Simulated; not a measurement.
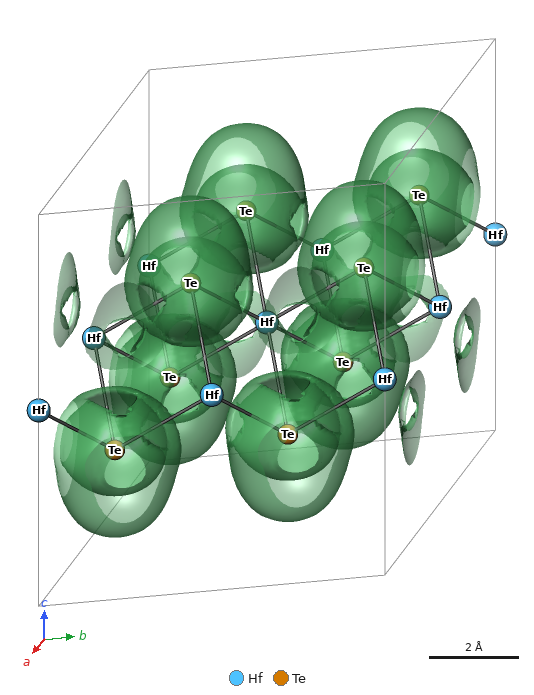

The picture shows: HfTe$_{2}$ (slab). Isosurface of the ELF at 0.65 (green), seen at an oblique angle. Only the valence region is drawn (cores and ρ < 0.01 e/Å³ removed). Sticks mark near contacts.

Started from the 1T monolayer prototype, which need not be the ambient phase.

Theory: DFT, HSE06, plane waves, PAW.

In a PAW calculation such maps are meaningful between the atoms, not at the nuclei.

Input

```
crystal:
  lattice:
    - [4.0292132464, 0.0, 0.0]
    - [-2.0146066232, 3.4894010287, 0.0]
    - [0.0, 0.0, 31.3519144792]
  atoms:
    - { symbol: Hf, position: [0.0, 0.0, 0.2870638093] }
    - { symbol: Te, position: [0.3333333333, 0.6666666667, 0.3420460696] }
    - { symbol: Te, position: [0.6666666667, 0.3333333333, 0.2320815491] }
  periodic: [true, true, false]
kpoints:
  mp_grid: { grid: [6, 6, 1] }
hamiltonian:
  xc: hse06
scf:
  occupations: { method: fermi_dirac, width: 0.02 }
relax:
  f_tol: 0.005
  cell: {}
output:
  write_density: true
  write_potential: true
  elf: true
  volumetric_format: npy
```

The fields are those of the relaxed geometry.

What do the ELF domains correspond to?

Answer. The surface consists of two regions wrapped around Te (the valence shell of each), counted in one cell of 3 atoms. Counts are for one cell; the picture repeats the cell along the surface. Profiles from the grid: Hf–Te (2.89 Å): the ELF peaks at about 0.75 in the valence shell of Te, 1.3 Å from its nucleus, and is about 0.65 at the midpoint.

Does the calculation give a band gap?

Answer. It is gapped, with a Kohn–Sham gap of 0.32 eV at the computed k-points (the band edges may lie off the mesh, which would make the gap smaller).

The HSE06 relaxation behind this (3 atoms in its input) needed 3.7 min (wall time) on one NVIDIA H100 GPU, with 2 threads of AMD EPYC 7R13 (Zen 3). The host was shared, so the time is rough. The program was a development build.
